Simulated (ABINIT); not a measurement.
# CuO (P-6m2) in ABINIT: reference runs

Aim: a first look at CuO with PBE, on the cell as given and on a disturbed one.

All numbers are computed with ABINIT 10.8.3 (patched build); they aren't measurements. Logs are shortened: lines on timing, memory, paths and dates and some standing lists are left out, and cuts for length are marked. The log counts tension as positive stress, the text compression.

### Step 1. The structure

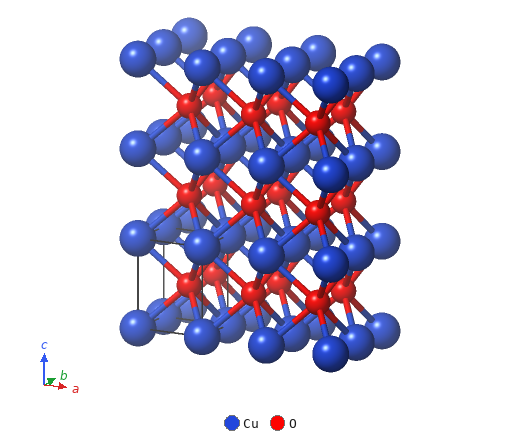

The structure, seen slightly off an axis (copper blue, oxygen red).

Measurements of this composition are mostly on another form, of space group No. 15.

### Step 2. Single point, PBE

The input, run.abi:

```
# Pseudopotentials
pp_dirpath "./"
pseudos "Cu.GGA_PBE-JTH.xml, O.GGA_PBE-JTH.xml"

# Structure
acell 3*1.0 Angstrom
rprim
     2.8363251100     0.0000000000     0.0000000000
    -1.4181625500     2.4563296000     0.0000000000
     0.0000000000     0.0000000000     2.7681127800
ntypat 2
znucl 29 8
natom 2
typat 1 2
xred
     0.0000000000     0.0000000000     0.0000000000
     0.6666666667     0.3333333333     0.5000000000

# Plane-wave basis
ecut 26.0
pawecutdg 48.0
pawxcdev 0

# k points
kptopt 1
ngkpt 11 11 10
nshiftk 1
shiftk 0.0 0.0 0.0

# Exchange and correlation
ixc 11

# Bands and occupations
nband 17
occopt 3
tsmear 0.05 eV

# SCF cycle
nstep 100
tolvrs 1.0e-9

# Output
iomode 3
prtwf 0
prteig 0
prtebands 0
enunit 2
prtden 1
prtvha 1
prtvclmb 1
prtpot 1
```

Potentials or basis: JTH PAW PBE v2.0.

Launch:

```console
mpirun --bind-to none -np 4 abinit run.abi > log 2>&1
```

run.abo:

```text
.Version 10.8.3 of ABINIT
 Symmetries : space group P-6 m 2 (#187); Bravais hP (primitive hexag.)
================================================================================
 Values of the parameters that define the memory need of the present run
     intxc =       0    ionmov =       0      iscf =      17    lmnmax =      18
     lnmax =       6     mgfft =      27  mpssoang =       3    mqgrid =    3001
     natom =       2  nloc_mem =       2    nspden =       1   nspinor =       1
    nsppol =       1      nsym =      12    n1xccc =       1    ntypat =       2
    occopt =       3   xclevel =       2
       mpw =         838          nfft =       19683          nkpt =          96
Pmy_natom=         1
 PAW method is used; the additional fine FFT grid is defined by:
   mgfftf=        36    nfftf =     46656
================================================================================
================================================================================

--------------------------------------------------------------------------------
------------- Echo of variables that govern the present computation ------------
--------------------------------------------------------------------------------
 -outvars: echo values of preprocessed input variables --------
            acell      1.8897261259E+00  1.8897261259E+00  1.8897261259E+00 Bohr
              amu      6.35460000E+01  1.59994000E+01
             ecut      2.60000000E+01 Hartree
           enunit           2
                       outvar_i_n : Printing only first  50 k-points.
              ixc          11
                       outvar_i_n : Printing only first  50 k-points.
         kptrlatt       11    0    0      0   11    0      0    0   10
          kptrlen      5.23097504E+01
            natom           2
            nband          17
            ngfft          27      27      27
          ngfftdg          36      36      36
             nkpt          96
            nstep         100
             nsym          12
           ntypat           2
                       prtocc : prtvol=0, do not print more k-points.
           occopt           3
        pawecutdg      4.80000000E+01 Hartree
         pawxcdev           0
        prtebands           0
           prteig           0
           prtpot           1
         prtvclmb           1
           prtvha           1
            prtwf           0
            rprim      2.8363251100E+00  0.0000000000E+00  0.0000000000E+00
                      -1.4181625500E+00  2.4563296000E+00  0.0000000000E+00
                       0.0000000000E+00  0.0000000000E+00  2.7681127800E+00
          spgroup         187
           tolvrs      1.00000000E-09
           tsmear      1.83746611E-03 Hartree
            typat      1  2
           useylm           1
                       outvars : Printing only first  50 k-points.
           xangst      0.0000000000E+00  0.0000000000E+00  0.0000000000E+00
                       1.4181625567E+00  8.1877653333E-01  1.3840563900E+00
            xcart      0.0000000000E+00  0.0000000000E+00  0.0000000000E+00
                       2.6799388341E+00  1.5472634063E+00  2.6154875199E+00
             xred      0.0000000000E+00  0.0000000000E+00  0.0000000000E+00
                       6.6666666667E-01  3.3333333333E-01  5.0000000000E-01
            znucl       29.00000    8.00000

================================================================================

 chkinp: Checking input parameters for consistency.

================================================================================
== DATASET  1 ==================================================================

--- !DatasetInfo
iteration_state: {dtset: 1, }
dimensions: {natom: 2, nkpt: 96, mband: 17, nsppol: 1, nspinor: 1, nspden: 1, mpw: 838, }
cutoff_energies: {ecut:  26.0, pawecutdg:  48.0, }
electrons: {nelect:   2.50000000E+01, charge:   0.00000000E+00, occopt:   3.00000000E+00, tsmear:   1.83746611E-03, }
meta: {optdriver: 0, ionmov: 0, optcell: 0, iscf: 17, paral_kgb: 0, }
...

 Exchange-correlation functional for the present dataset will be:
  GGA: Perdew-Burke-Ernzerhof functional - ixc=11
  J.P.Perdew, K.Burke, M.Ernzerhof, PRL 77, 3865 (1996)

 Real(R)+Recip(G) space primitive vectors, cartesian coordinates (Bohr,Bohr^-1):
 R(1)=  5.3598777  0.0000000  0.0000000  G(1)=  0.1865714  0.1077171  0.0000000
 R(2)= -2.6799388  4.6417902  0.0000000  G(2)=  0.0000000  0.2154341  0.0000000
 R(3)=  0.0000000  0.0000000  5.2309750  G(3)=  0.0000000  0.0000000  0.1911689
 Unit cell volume ucvol=  1.3014367E+02 bohr^3
 Angles (23,13,12)=  9.00000000E+01  9.00000000E+01  1.20000000E+02 degrees

 Coarse grid specifications (used for wave-functions):

 getcut: wavevector=  0.0000  0.0000  0.0000  ngfft=  27  27  27
         ecut(hartree)=     26.000   => boxcut(ratio)=   2.11541

 Fine grid specifications (used for densities):

 getcut: wavevector=  0.0000  0.0000  0.0000  ngfft=  36  36  36
         ecut(hartree)=     48.000   => boxcut(ratio)=   2.15358

--- Pseudopotential description ------------------------------------------------
- pspini: atom type   1  psp file is ./Cu.GGA_PBE-JTH.xml
 Pseudopotential format is: paw10
 basis_size (lnmax)=  6 (lmn_size= 18), orbitals=   0   0   1   1   2   2
 Spheres core radius: rc_sph= 2.00090475
 Shapefunction is SIN type: shapef(r)=[sin(pi*r/rshp)/(pi*r/rshp)]**2
 Radius for shape functions =  1.80603571
 Compensation charge density is not taken into account in XC energy/potential

- pspini: atom type   2  psp file is ./O.GGA_PBE-JTH.xml
 Pseudopotential format is: paw10
 basis_size (lnmax)=  4 (lmn_size=  8), orbitals=   0   0   1   1
 Spheres core radius: rc_sph= 1.41465230
 Shapefunction is SIN type: shapef(r)=[sin(pi*r/rshp)/(pi*r/rshp)]**2
 Radius for shape functions =  1.20231231
 Compensation charge density is not taken into account in XC energy/potential

   1.04508689E+03                                ecore*ucvol(ha*bohr**3)
--------------------------------------------------------------------------------

================================================================================

--- !BeginCycle
iteration_state: {dtset: 1, }
solver: {iscf: 17, nstep: 100, nline: 4, wfoptalg: 10, }
tolerances: {tolvrs: 1.00E-09, }
...

     iter   Etot(hartree)      deltaE(h)  residm     nres2
 ETOT  1  -209.61046500200    -2.096E+02 5.434E+01 1.632E+01
 ETOT  2  -214.14646403256    -4.536E+00 1.494E-01 4.079E+01
 ETOT  3  -214.05631542518     9.015E-02 1.355E-01 3.222E+00
 ETOT  4  -214.05639828405    -8.286E-05 4.857E-01 1.552E+00
 ETOT  5  -214.05214318638     4.255E-03 1.406E-02 4.432E-01
 ETOT  6  -214.05108223807     1.061E-03 3.545E-03 3.580E-02
 ETOT  7  -214.05112180400    -3.957E-05 2.174E-03 8.179E-03
 ETOT  8  -214.05110113759     2.067E-05 1.426E-03 3.275E-04
 ETOT  9  -214.05110191051    -7.729E-07 1.017E-03 1.049E-05
 ETOT 10  -214.05110191753    -7.023E-09 9.647E-04 1.630E-05
 ETOT 11  -214.05110188372     3.381E-08 3.892E-04 7.512E-07
 ETOT 12  -214.05110188220     1.522E-09 5.197E-04 6.841E-08
 ETOT 13  -214.05110188227    -6.662E-11 2.878E-04 1.714E-08
 ETOT 14  -214.05110188226     1.052E-11 2.431E-04 2.215E-09
 ETOT 15  -214.05110188225     2.302E-12 1.811E-04 5.399E-11

 At SCF step   15       nres2   =  5.40E-11 < tolvrs=  1.00E-09 =>converged.

 Cartesian components of stress tensor (hartree/bohr^3)
  sigma(1 1)= -8.78696129E-05  sigma(3 2)=  0.00000000E+00
  sigma(2 2)= -8.78696805E-05  sigma(3 1)=  0.00000000E+00
  sigma(3 3)=  2.56615054E-04  sigma(2 1)= -1.25421158E-10

--- !ResultsGS
iteration_state: {dtset: 1, }
comment   : Summary of ground state results
lattice_vectors:
- [  5.3598777,   0.0000000,   0.0000000, ]
- [ -2.6799388,   4.6417902,   0.0000000, ]
- [  0.0000000,   0.0000000,   5.2309750, ]
lattice_lengths: [   5.35988,    5.35988,    5.23098, ]
lattice_angles: [ 90.000,  90.000, 120.000, ] # degrees, (23, 13, 12)
lattice_volume:   1.3014367E+02
convergence: {deltae:  2.302E-12, res2:  5.399E-11, residm:  1.811E-04, diffor: null, }
etotal    :  -2.14051102E+02
entropy   :   0.00000000E+00
fermie    :   2.10816956E-01
cartesian_stress_tensor: # hartree/bohr^3
- [ -8.78696129E-05,  -1.25421158E-10,   0.00000000E+00, ]
- [ -1.25421158E-10,  -8.78696805E-05,   0.00000000E+00, ]
- [  0.00000000E+00,   0.00000000E+00,   2.56615054E-04, ]
pressure_GPa:  -7.9315E-01
xred      :
- [  0.0000E+00,   0.0000E+00,   0.0000E+00, Cu]
- [  6.6667E-01,   3.3333E-01,   5.0000E-01,  O]
cartesian_forces: # hartree/bohr
- [  2.57213773E-26,  -2.97004882E-26,  -0.00000000E+00, ]
- [ -2.57213773E-26,   2.97004882E-26,  -0.00000000E+00, ]
force_length_stats: {min:   3.92900528E-26, max:   3.92900528E-26, mean:   3.92900528E-26, }
...

 Integrated electronic density in atomic spheres:
 ------------------------------------------------
 Atom  Sphere_radius  Integrated_density
    1        2.00090         17.23968994
    2        1.41465          4.45916740

================================================================================

 ----iterations are completed or convergence reached----

 Mean square residual over all n,k,spin=   45.461E-08; max=  18.114E-05
 reduced coordinates (array xred) for    2 atoms
       0.000000000000      0.000000000000      0.000000000000
       0.666666666667      0.333333333333      0.500000000000
 rms dE/dt=  1.6885E-25; max dE/dt=  1.3786E-25; dE/dt below (all hartree)
    1      -0.000000000000      0.000000000000      0.000000000000
    2       0.000000000000     -0.000000000000      0.000000000000

 cartesian coordinates (angstrom) at end:
    1      0.00000000000000     0.00000000000000     0.00000000000000
    2      1.41816255666667     0.81877653333333     1.38405639000000

 cartesian forces (hartree/bohr) at end:
    1      0.00000000000000    -0.00000000000000    -0.00000000000000
    2     -0.00000000000000     0.00000000000000    -0.00000000000000
 frms,max,avg= 2.2684123E-26 2.9700488E-26   0.000E+00  0.000E+00  0.000E+00 h/b

 cartesian forces (eV/Angstrom) at end:
    1      0.00000000000000    -0.00000000000000    -0.00000000000000
    2     -0.00000000000000     0.00000000000000    -0.00000000000000
 frms,max,avg= 1.1664645E-24 1.5272605E-24   0.000E+00  0.000E+00  0.000E+00 e/A
 length scales=  1.889726125908  1.889726125908  1.889726125908 bohr
              =  1.000000000000  1.000000000000  1.000000000000 angstroms
 Fermi (or HOMO) energy (hartree) =   0.21082   Average Vxc (hartree)=  -0.43580
 Eigenvalues (hartree) for nkpt=  96  k points:
 kpt#   1, nband= 17, wtk=  0.00083, kpt=  0.0000  0.0000  0.0000 (reduced coord)
  -3.90872   -2.34739   -2.33946   -2.33946   -0.49669    0.07946    0.07946    0.09321
   0.11415    0.14751    0.14751    0.20571    0.20571    0.24934    0.76772    0.82180
   0.82180
      occupation numbers for kpt#   1
   2.00000    2.00000    2.00000    2.00000    2.00000    2.00000    2.00000    2.00000
   2.00000    2.00000    2.00000    1.88280    1.88280    0.00000    0.00000    0.00000
   0.00000
 prteigrs : prtvol=0 or 1, do not print more k-points.

 Fermi (or HOMO) energy (eV) =   5.73662   Average Vxc (eV)= -11.85859
 Eigenvalues (   eV  ) for nkpt=  96  k points:
 kpt#   1, nband= 17, wtk=  0.00083, kpt=  0.0000  0.0000  0.0000 (reduced coord)
-106.36175  -63.87579  -63.65984  -63.65984  -13.51554    2.16215    2.16215    2.53634
   3.10624    4.01401    4.01401    5.59779    5.59779    6.78499   20.89080   22.36221
  22.36221
 prteigrs : prtvol=0 or 1, do not print more k-points.

--- !EnergyTerms
iteration_state     : {dtset: 1, }
comment             : Components of total free energy in Hartree
kinetic             :  1.84010729147732E+01
hartree             :  4.93231211073482E+01
xc                  : -5.62558159277168E+00
Ewald energy        : -1.27955195374669E+02
psp_core            :  8.03025552009078E+00
local_psp           : -1.25202233565014E+02
PAW spherical_terms : -3.10216685423826E+01
internal            : -2.14050229532625E+02
'-kT*entropy'       : -8.70690719100232E-04
total_energy        : -2.14051100223344E+02
total_energy_eV     : -5.82462716455461E+03
...

--- !EnergyTermsDC
iteration_state     : {dtset: 1, }
comment             : '"Double-counting" decomposition of free energy'
band_energy         : -2.11452744861666E+01
Ewald energy        : -1.27955195374669E+02
psp_core            :  8.03025552009078E+00
xc_dc               : -4.76634639064401E+01
PAW spherical_terms : -2.53165529443489E+01
internal            : -2.14050231191534E+02
'-kT*entropy'       : -8.70690719100232E-04
total_energy_dc     : -2.14051101882253E+02
total_energy_dc_eV  : -5.82462720969582E+03
...

--- !EnergyTermsWithPAWCore
iteration_state     : {dtset: 1, }
comment             : 'Components of total free energy, including PAW core contributions'
Total energy        : -1.73018639721102E+03
Total energy DC     : -1.73018639886993E+03
Total energy (eV)   : -4.70807703320515E+04
Total energy DC (eV): -4.70807703771927E+04
...

 Cartesian components of stress tensor (hartree/bohr^3)
  sigma(1 1)= -8.78696129E-05  sigma(3 2)=  0.00000000E+00
  sigma(2 2)= -8.78696805E-05  sigma(3 1)=  0.00000000E+00
  sigma(3 3)=  2.56615054E-04  sigma(2 1)= -1.25421158E-10

-Cartesian components of stress tensor (GPa)         [Pressure= -7.9315E-01 GPa]
- sigma(1 1)= -2.58521327E+00  sigma(3 2)=  0.00000000E+00
- sigma(2 2)= -2.58521526E+00  sigma(3 1)=  0.00000000E+00
- sigma(3 3)=  7.54987555E+00  sigma(2 1)= -3.69001788E-06

== END DATASET(S) ==============================================================
================================================================================

 -outvars: echo values of variables after computation  --------
            acell      1.8897261259E+00  1.8897261259E+00  1.8897261259E+00 Bohr
           etotal     -2.1405110188E+02
            fcart      2.5721377263E-26 -2.9700488209E-26 -0.0000000000E+00
                      -2.5721377263E-26  2.9700488209E-26 -0.0000000000E+00
            rprim      2.8363251100E+00  0.0000000000E+00  0.0000000000E+00
                      -1.4181625500E+00  2.4563296000E+00  0.0000000000E+00
                       0.0000000000E+00  0.0000000000E+00  2.7681127800E+00
           strten     -8.7869612897E-05 -8.7869680539E-05  2.5661505408E-04
                       0.0000000000E+00  0.0000000000E+00 -1.2542115844E-10
           xangst      0.0000000000E+00  0.0000000000E+00  0.0000000000E+00
                       1.4181625567E+00  8.1877653333E-01  1.3840563900E+00
             xred      0.0000000000E+00  0.0000000000E+00  0.0000000000E+00
                       6.6666666667E-01  3.3333333333E-01  5.0000000000E-01
 Calculation completed.
```

It took 12 s on 4 MPI ranks of Arm Neoverse V2, shared host; peak memory 0.4 GiB.

What came out:

| Property | Result |
| --- | --- |
| Free energy | -5824.6272 eV |
| Pressure | -0.8 GPa |
| Band gap on the k mesh | none (metal or under the smearing width) |
| Valence electrons inside the program's atomic spheres | Cu 17.24; O 4.46 |

Stress tensor (GPa, compression positive):
```
 2.59  0.00  0.00
 0.00  2.59  0.00
 0.00  0.00 -7.55
```

Levels at points of the mesh, in eV from the Fermi level:
```csv
k point,band 11,band 12,band 13,band 14,band 15,band 16
"(0.00, 0.00, 0.00)",-1.72,-0.14,-0.14,1.05,15.15,16.63
"(0.00, 0.00, 0.50)",-1.50,-0.18,-0.18,7.12,7.58,20.95
```

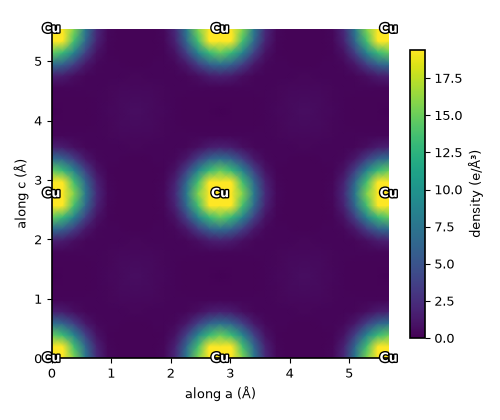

Electron density as the program wrote it (valence pseudo-density with compensation charges) in the ac plane at y = 0.000 (fractional), which holds Cu.

Caveat: an odd number of electrons without spin polarisation forces a metal; a magnetic or distorted state may lie lower; the run has no spin polarisation, though such a crystal can be magnetic; semilocal functionals often make such compounds metallic where correlation or magnetic order opens a gap, which also shifts bond lengths. With open d or f shells a metallic result of PBE can be an artefact of self-interaction; +U or a hybrid may open a gap.

(Part 1 of 2 ends here.)
